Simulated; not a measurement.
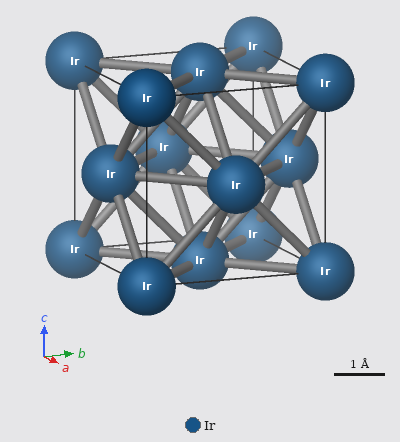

**Figure 1.** The starting structure (ball-and-stick view of the cell 4 times as large as that of the calculation, set on its symmetry axes, seen slightly off an axis). An atom can appear more than once, as a periodic image. Near neighbours in the periodic cell (some may lie outside the picture): Ir has 12 Ir at 2.74 Å.

Geometry relaxation of Ir

The run: geometry relaxation of Ir (1 atom in the cell). Method and program: DFT, PBE, PAW with the program's default frozen-core files, scalar-relativistic, no spin polarisation.

The structure was built on a prototype by a generator; it need not be a known phase. It belongs to a series of runs on one base structure; here: cell relaxed at zero pressure.

## Log
```
Engine: dft, aarch64-unknown-linux-gnu
Pseudopotentials: kind: paw
Pseudopotential: Ir, paw, valence charge 17, recommended cutoff 420 eV (normal), Ir.paw
Functional definition: PBE
  parameter kappa = 0.804
  parameter beta = 0.06672455060314922
  exchange = pbe_x(kappa = kappa, mu = beta*pi^2/3)
  correlation = pbe_c(beta = beta)
Crystal: 1 atoms, lattice volume = 14.507 Å³
Basis set: ecut = 420 eV, 283 PW (Γ), exchange–correlation on 40×40×40 points (8 copies of the dense FFT grid, shifted against one another)
Bands: 13, of which v1, the nominal top of the filled ones, is band 9 counted from 1 (8 counted from 0)
Symmetry: 48 space group operations
Space group: Fm-3m (ITA 225), of the structure as read, at distance tolerance 2.4e-5 Å
k-points: 195 of 5832
Non-local potential: Ir, projectors of the file, l = 0: 3, l = 1: 2, l = 2: 2, l = 3: 1
PAW form: soft (Blöchl's): semilocal exchange-correlation on the pseudo side does not see the compensation charge
PAW one-centre angular grid: Ir, 590 points (default); XC on 64 Gauss nodes
Initial density: superposition of atomic densities (neutral atoms: chi_scale 0, normalization atom), corrected by the library's trained network
Initial wavefunctions: pseudopotential atomic-orbital guess
Functional: x = pbe(κ = 0.804, μ = 0.2195149727645171), c = pbe(β = 0.06672455060314922)
SCF iter   1: F=—  HF=-11935.320362 eV  |F-HF|=—  |Δ(HF+E_count)|=         —  Δρ=3.90e-3  dr2=2.80e-4  ethr=1.77e-3  ⟨swp⟩=5.0  Hψ=12801  notcnv=0
preconditioner: auto → none  [metal: Δε(μ)=0.017 eV  Ē_g=13.921 eV  σ=0.080 eV  W_gap=0.05  n_scr=0 (ndim 8)  ℏωp=29.2 eV  f_vac=0.000  D(μ)=0.97/eV (n_scr^D=14)]
SCF iter   2: F=—  HF=-11935.321113 eV  |F-HF|=—  |Δ(HF+E_count)|=   7.51e-4  Δρ=2.02e-3  dr2=7.87e-5  ethr=1.65e-6  ⟨swp⟩=2.5  Hψ=5425  notcnv=0
SCF iter   3: F=—  HF=-11935.321427 eV  |F-HF|=—  |Δ(HF+E_count)|=   3.14e-4  Δρ=3.32e-4  dr2=1.54e-5  ethr=4.63e-7  ⟨swp⟩=2.0  Hψ=3432  notcnv=0
SCF iter   4: F=—  HF=-11935.321422 eV  |F-HF|=—  |Δ(HF+E_count)|=   4.98e-6  Δρ=8.25e-5  dr2=6.80e-7  ethr=9.07e-8  ⟨swp⟩=2.3  Hψ=3431  notcnv=0
iter 5 did not close the SCF: its close was put off for the readings that it lacked (scf_convergence_deferred on its scf_iter line)
SCF iter   5: F=-11935.321422 eV  HF=-11935.321422 eV  |F-HF|=3.32e-8  |Δ(HF+E_count)|=   1.87e-7  Δρ=3.17e-5  dr2=8.22e-8  ethr=4.00e-9  ⟨swp⟩=1.4  Hψ=2877  notcnv=0
SCF iter   6: F=-11935.321422 eV  HF=-11935.321422 eV  |F-HF|=9.84e-10  |Δ(HF+E_count)|=   1.45e-8  Δρ=3.45e-6  dr2=1.39e-9  ethr=4.84e-10  ⟨swp⟩=5.2  Hψ=12761  notcnv=0
SCF 1 converged in 6 iterations: F = -11935.321422 eV  dr2 = 1.39e-9
  greatest PAW one-centre occupation: 1.000 electrons in one spin orbital (limit 2), on the Ir atom at site 0 (counted from 0), in its partial waves of l = 0
relax step   1: F+E_penalty+E_count = -11935.32142171 eV  Δ(F+E_penalty+E_count) = +0.000e0 eV  max|allowed force component| = 0.000e0 eV/Å  Δτ_max = 0.0000 Å  P = -0.103 GPa  Ω = 14.507 Å³  (6 SCF iters, dr2 threshold 1.00e-7 eV, accepted)
Crystal: 1 atoms, lattice volume = 14.495 Å³
Initial density: handed on by an earlier stage of this run
Initial wavefunctions: those handed on with the density
iter 1 solved again at ethr=7.99e-10 eV; its pass at ethr=3.10e-3 eV (dr2=1.36e-7 eV) is discarded
SCF iter   1: F=—  HF=-11935.321425 eV  |F-HF|=—  |Δ(HF+E_count)|=         —  Δρ=4.11e-5  dr2=1.63e-7  ethr=7.99e-10  ⟨swp⟩=2.0  Hψ=16124  notcnv=0
preconditioner: auto → none  [metal: Δε(μ)=0.017 eV  Ē_g=13.931 eV  σ=0.080 eV  W_gap=0.05  n_scr=0 (ndim 8)  ℏωp=29.3 eV  f_vac=0.000  D(μ)=0.97/eV (n_scr^D=14)]
SCF iter   2: F=-11935.321425 eV  HF=-11935.321425 eV  |F-HF|=5.23e-9  |Δ(HF+E_count)|=   3.68e-7  Δρ=1.66e-5  dr2=1.08e-8  ethr=1.57e-10  ⟨swp⟩=5.0  Hψ=13437  notcnv=0
SCF 2 converged in 2 iterations: F = -11935.321425 eV  dr2 = 1.08e-8
relax step   2: F+E_penalty+E_count = -11935.32142451 eV  Δ(F+E_penalty+E_count) = -2.800e-6 eV  max|allowed force component| = 0.000e0 eV/Å  Δτ_max = 0.0000 Å  P = +0.193 GPa  Ω = 14.495 Å³  energy of the carried Pulay correction = +6.274e-6 eV  (2 SCF iters, dr2 threshold 2.66e-8 eV, rejected (line search))
Crystal: 1 atoms, lattice volume = 14.503 Å³
iter 1 solved again at ethr=2.36e-10 eV; its pass at ethr=3.10e-3 eV (dr2=4.01e-8 eV) is discarded
SCF iter   1: F=—  HF=-11935.321426 eV  |F-HF|=—  |Δ(HF+E_count)|=         —  Δρ=1.97e-5  dr2=5.55e-8  ethr=2.36e-10  ⟨swp⟩=2.6  Hψ=16921  notcnv=0
preconditioner: auto → none  [metal: Δε(μ)=0.017 eV  Ē_g=13.925 eV  σ=0.080 eV  W_gap=0.05  n_scr=0 (ndim 8)  ℏωp=29.3 eV  f_vac=0.000  D(μ)=0.97/eV (n_scr^D=14)]
SCF iter   2: F=—  HF=-11935.321425 eV  |F-HF|=—  |Δ(HF+E_count)|=   3.64e-7  Δρ=3.08e-6  dr2=6.25e-10  ethr=2.36e-10  ⟨swp⟩=2.2  Hψ=3898  notcnv=0
SCF iter   3: F=—  HF=-11935.321425 eV  |F-HF|=—  |Δ(HF+E_count)|=  6.00e-11  Δρ=1.29e-6  dr2=6.25e-11  ethr=1.00e-12  ⟨swp⟩=5.2  Hψ=9781  notcnv=0
SCF iter   4: F=-11935.321425 eV  HF=-11935.321425 eV  |F-HF|=1.82e-12  |Δ(HF+E_count)|=  5.09e-11  Δρ=6.15e-8  dr2=1.33e-13  ethr=1.00e-12  ⟨swp⟩=5.0  Hψ=9287  notcnv=0
SCF 3 converged in 4 iterations: F = -11935.321425 eV  dr2 = 1.33e-13
relax step   3: F+E_penalty+E_count = -11935.32142529 eV  Δ(F+E_penalty+E_count) = -3.577e-6 eV  max|allowed force component| = 0.000e0 eV/Å  Δτ_max = 0.0000 Å  P = -0.000 GPa  Ω = 14.503 Å³  energy of the carried Pulay correction = +2.183e-6 eV  (4 SCF iters, accepted)
Initial wavefunctions: pseudopotential atomic-orbital guess (no wavefunctions were taken with the density)
iter 1 solved again at ethr=2.77e-8 eV; its pass at ethr=3.10e-3 eV (dr2=4.71e-6 eV) is discarded
SCF iter   1: F=—  HF=-11935.321425 eV  |F-HF|=—  |Δ(HF+E_count)|=         —  Δρ=8.08e-7  dr2=1.36e-11  ethr=2.77e-8  ⟨swp⟩=3.0  Hψ=19549  notcnv=0
eigensolver tolerance schedule: the retry pair's looser diagonalisation over-reported the residual by 347385.60 of it (diagonalisation noise at an unbounded share of the residual, at the tolerance the schedule requests for it); recorded, not acted on — ethr = c·dr2/N_el stays at c = 1.0e-1
SCF iter   2: F=—  HF=-11935.321424 eV  |F-HF|=—  |Δ(HF+E_count)|=   1.02e-6  Δρ=4.18e-7  dr2=6.73e-12  ethr=1.00e-12  ⟨swp⟩=4.9  Hψ=15369  notcnv=0
SCF iter   3: F=-11935.321424 eV  HF=-11935.321424 eV  |F-HF|=1.82e-12  |Δ(HF+E_count)|=  7.28e-12  Δρ=1.46e-7  dr2=7.53e-13  ethr=1.00e-12  ⟨swp⟩=3.7  Hψ=9518  notcnv=0
SCF 4 converged in 3 iterations: F = -11935.321424 eV  dr2 = 7.53e-13
relax step   4: F+E_penalty+E_count = -11935.32142359 eV  Δ(F+E_penalty+E_count) = +1.691e-6 eV  max|allowed force component| = 0.000e0 eV/Å  Δτ_max = 0.0000 Å  P = -0.000 GPa  Ω = 14.503 Å³  stress off target by 4.13e-5 GPa  SCF on the basis re-selected at this cell (its energy is not comparable with the rows above)  (3 SCF iters)
```

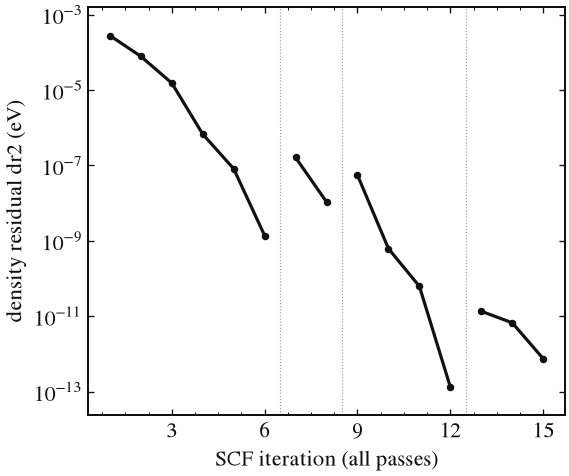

**Figure 2.** Convergence of the self-consistent field: density residual dr2 against the SCF iteration. The dotted lines part the SCF passes of the relaxation: geometry steps, rejected trials and re-solves on a re-selected basis. The passes take 6, 2, 4 and 3 iterations.

```
basis re-selected at this cell: Δ(F+E_penalty+E_count) = +1.691e-6 eV, ΔP = +0.000 GPa vs the last step (what re-selecting the basis moved, of the pressure what is left beyond the Pulay correction that the steps carried, after the strain that the cell walked since its last selection, with what the two solves' SCF thresholds leave and, on support functions, any second-order correction that the steps lacked; it is no measure of the basis error at this ecutwfc). This SCF's stress stands 4.13e-5 GPa from its target on what of the cell is left free (relax.cell.stress_tol is 5.00e-2 GPa) and its largest allowed force component is 0.00e0 eV/Å (relax.f_tol is 5.00e-3 eV/Å): within both
SCF converged after 3 iterations
Free energy (F): -11935.321424 eV
Harris-Foulkes:  -11935.321424 eV  (|F-HF|=1.82e-12)
Internal energy: -11935.301174 eV  (E = F + TS)
E sigma→0 (E₀):  -11935.311299 eV
Entropy (-TS):   -0.020249 eV (-20.249 meV/atom)
Fermi energy:    25.047298 eV
--- Per-component energies (eV) ---
  E_band       = -93.992111
  E_kinetic    = 622.425182
  E_local      = -1092.141411  (includes V_loc(G=0)·N_el)
  E_nonlocal   = 72.528128
  E_hartree    = 417.437165
  E_xc         = -267.832614
  E_vxc        = -299.916628  (∫ρ·V_xc dr)
  E_paw        = -9223.325611  (= ΣΔE_a)
  E_vpaw       = -231.761786  (= ΣTr[D̂ρ^β])
  E_aug_tail   = 0.000054  (compensation charges beyond the density's cutoff)
  E_ewald      = -2464.392068
  E_smearing   = -0.020249  (= −TS)
  E_closure    = 0.000000  (closes the sum)
  Σ components = -11935.321424   (vs F -11935.321424, Δ=0.00e0)
--- Forces (eV/Å), atoms counted from 1 ---
  atom   1  Ir     0.00000000     0.00000000     0.00000000
  max |Σ_I F_I| component: 4.93e-32 eV/Å
--- Stress (GPa, compression-positive) ---
       -0.000041      -0.000000      -0.000000
       -0.000000      -0.000041       0.000000
       -0.000000       0.000000      -0.000041
  P = ⅓ Tr σ = -0.0000 GPa (-0.000 kbar)
--- Band table (eV; the first three rows and the last of 195) ---
  k-point 0: bands = ["-67.7679", "-24.2751", "-24.2751", "-24.2751", "14.1686", "21.2882", "21.2882", "21.2882", "23.8786", "23.8786", "38.7047", "44.0791", "44.0791"]
  k-point 1: bands = ["-67.7661", "-24.2978", "-24.2783", "-24.2783", "14.3035", "21.2164", "21.3460", "21.3460", "23.8409", "23.8409", "38.9360", "43.4327", "44.3012"]
  k-point 2: bands = ["-67.7610", "-24.3626", "-24.2872", "-24.2872", "14.6942", "21.0322", "21.4974", "21.4974", "23.7588", "23.7588", "39.5725", "42.1081", "44.9491"]
  k-point 194: bands = ["-67.6898", "-24.7891", "-24.7173", "-24.5504", "18.9195", "19.8385", "20.8578", "23.3981", "26.4631", "32.9905", "33.2080", "34.4932", "38.0416"]
--- Relaxed structure (3 steps of the walk, 2 accepted, 1 SCFs on fresh bases) ---
  F+E_penalty+E_count = -11935.32142359 eV   max|allowed force component| = 0.000e0 eV/Å   (the final SCF, on the basis selected at the relaxed cell)
  cell:  # Å, volume = 14.5027 Å³
    - [1.9107645123358462e-35, 1.935557708831622, 1.935557708831622]
    - [1.935557708831622, -1.9107645123358462e-35, 1.935557708831622]
    - [1.935557708831622, 1.935557708831622, 0.0]
  atoms:
    - { symbol: Ir, position: [0.0, 0.0, 0.0] }
```

## File rho_z.tsv
```
# z_ang	rho[e/angstrom^3]
# format = dft-planar-average/11
# lattice	0.000000000	1.935557709	1.935557709
# lattice	1.935557709	-0.000000000	1.935557709
# lattice	1.935557709	1.935557709	0.000000000
# sites	1
# site	77	0.000000000	0.000000000	0.000000000
0.000000	2.183553e0
0.136865	2.133659e0
0.273729	1.980110e0
0.410594	1.724388e0
0.547458	1.396958e0
0.684323	1.057702e0
0.821188	7.678241e-1
0.958052	5.626596e-1
1.094917	4.419748e-1
1.231781	3.825759e-1
1.368646	3.646825e-1
1.505511	3.825759e-1
1.642375	4.419748e-1
1.779240	5.626596e-1
1.916104	7.678241e-1
2.052969	1.057702e0
2.189834	1.396958e0
2.326698	1.724388e0
2.463563	1.980110e0
2.600427	2.133659e0
```

## File v_z.tsv
```
# z_ang	v_es[eV]	v_tot[eV]
# format = dft-planar-average/11
# xc	pbe
# density_cutoff_ev	1680
# datasets	Ir=:simpson_from_first_knot:soft
# lattice	0.000000000	1.935557709	1.935557709
# lattice	1.935557709	-0.000000000	1.935557709
# lattice	1.935557709	1.935557709	0.000000000
# sites	1
# site	77	0.000000000	0.000000000	0.000000000
0.000000	6.382927e-1	-1.673403e1
0.136865	1.174067e0	-1.607718e1
0.273729	2.725023e0	-1.414944e1
0.410594	5.144465e0	-1.108880e1
0.547458	8.238669e0	-7.121953e0
0.684323	1.177128e1	-2.570992e0
0.821188	1.542294e1	2.105868e0
0.958052	1.876515e1	6.335801e0
1.094917	2.134308e1	9.570205e0
1.231781	2.286402e1	1.147985e1
1.368646	2.333877e1	1.208056e1
1.505511	2.286402e1	1.147985e1
1.642375	2.134308e1	9.570205e0
1.779240	1.876515e1	6.335801e0
1.916104	1.542294e1	2.105868e0
2.052969	1.177128e1	-2.570992e0
2.189834	8.238669e0	-7.121953e0
2.326698	5.144465e0	-1.108880e1
2.463563	2.725023e0	-1.414944e1
2.600427	1.174067e0	-1.607718e1
```

## Trajectory as extended XYZ (Å, eV, eV/Å), 4 frames, from step=1 to step=4
```
1
Lattice="0.0000 1.9358 1.9358 1.9358 0.0000 1.9358 1.9358 1.9358 0.0000" Properties=species:S:1:pos:R:3:forces:R:3 step=1 energy=-11935.32142 pressure_GPa=-0.10
Ir    0.0000    0.0000    0.0000    0.0000   0.0000   0.0000
1
Lattice="0.0000 1.9352 1.9352 1.9352 0.0000 1.9352 1.9352 1.9352 0.0000" Properties=species:S:1:pos:R:3:forces:R:3 step=2 energy=-11935.32143 pressure_GPa=0.19 accepted=F
Ir    0.0000    0.0000    0.0000    0.0000   0.0000   0.0000
1
Lattice="0.0000 1.9356 1.9356 1.9356 0.0000 1.9356 1.9356 1.9356 0.0000" Properties=species:S:1:pos:R:3:forces:R:3 step=3 energy=-11935.32143 pressure_GPa=-0.00
Ir    0.0000    0.0000    0.0000    0.0000   0.0000   0.0000
1
Lattice="0.0000 1.9356 1.9356 1.9356 0.0000 1.9356 1.9356 1.9356 0.0000" Properties=species:S:1:pos:R:3:forces:R:3 step=4 energy=-11935.32142 pressure_GPa=-0.00
Ir    0.0000    0.0000    0.0000    0.0000   0.0000   0.0000
```

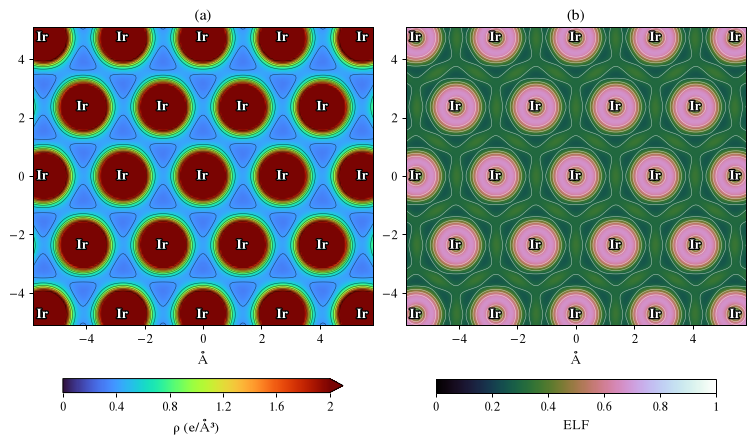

**Figure 3.** (a) valence charge density (pseudo); (b) electron localisation function on the (111) plane of the conventional cell. Ir–Ir (2.74 Å): ρ at the midpoint is about 0.43 e/Å³; the ELF is about 0.35 at the midpoint, which marks metallic bonding. Away from the nuclei the density in this plane falls to 0.32 e/Å³ at its lowest. The strong features right at Ir lie inside the PAW spheres (semicore, d or f shells) and say nothing about bonding. The plotted fields are those of the smooth pseudo-waves, so they aren't physical inside the PAW spheres.

The run was set up as follows.

## Input file
```yaml
crystal:
  lattice:
    - [0.0, 1.93574972, 1.93574972]
    - [1.93574972, 0.0, 1.93574972]
    - [1.93574972, 1.93574972, 0.0]
  atoms:
    - { symbol: Ir, position: [0.0, 0.0, 0.0] }
kpoints:
  mp_grid: { grid: [18, 18, 18] }
scf:
  occupations: { method: fermi_dirac, width: 0.08 }
hamiltonian:
  xc: pbe
  pseudopotentials: { kind: paw }
output:
  forces: true
  stress: true
  write_density: true
  write_potential: true
  elf: true
  volumetric_format: npy
relax:
  f_tol: 0.005
  max_steps: 40
  cell: {}
```

Command:
```bash
dft run input.yaml --threads 1 --pin off --max-ram 3584MiB --backend cpu --events-out ev --progress --plain --runs-dir out
```

## Results in brief

- outcome: converged
- space group (tolerance 0.01 Å): Fm-3m (225)
- electrons treated: 17
- free energy: −11935.3214 eV
- Fermi energy: 25.047 eV
- pressure: 0.00 GPa
- final volume: 14.50 Å³
- largest force (length of the vector) at the end: under 0.001 eV/Å
- final cell: a = 2.737 Å, b = 2.737 Å, c = 2.737 Å, α = 60.00°, β = 60.00°, γ = 60.00°
- hardware: 1 thread of Arm Neoverse V2, 112 GiB of memory available, shared host
- wall time: 6.5 s
- peak memory: 0.31 GiB

## Notes

Spin–orbit coupling is left out, which matters for Ir.
